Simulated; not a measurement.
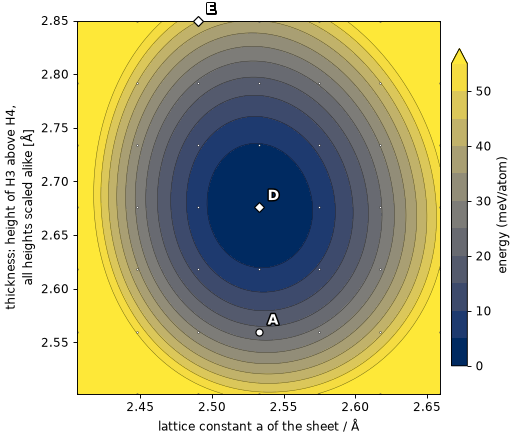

A two-dimensional sheet of HC of the chair type (4 atoms in the cell). The lattice constant and the thickness of a sheet are varied, nothing relaxed. The first coordinate is: lattice constant a of the sheet (both vectors scaled alike); the second: thickness: height of H3 above H4, all heights scaled alike. The grid has 7 × 7 points. Points are written as (first, second). All energies are given in meV/atom relative to the lowest grid point. Level of theory: DFT PBE+D3(BJ), scalar-relativistic, plane waves, PAW. Settings: cutoff 420 eV, k-mesh 12×12×1, gaussian smearing 0.02 eV, no spin polarisation.

Drawn: filled contours, dots at the grid points, one colour for all values above the top of the scale, lettered points. Between grid points the surface is interpolated.

### Is E the lowest point of the computed grid?

No. E lies 45 meV/atom above the lowest grid point, which is at (2.533 Å, 2.676 Å).

### What kind of point is each of A, D: minimum, saddle, maximum or slope?

A: on a slope; D: minimum. (In these two coordinates alone; a stationary point may lie a little off the grid point.)

The run behind this (4 atoms in its input) took 2.4 min (wall time) on one thread of Intel Xeon Platinum 8375C (Ice Lake). The command was `dft run input.yaml --threads 1 --pin off --max-ram 3072MiB --backend cpu --events-out ev --progress --plain --runs-dir out`. The host was shared, and the program was a development build.
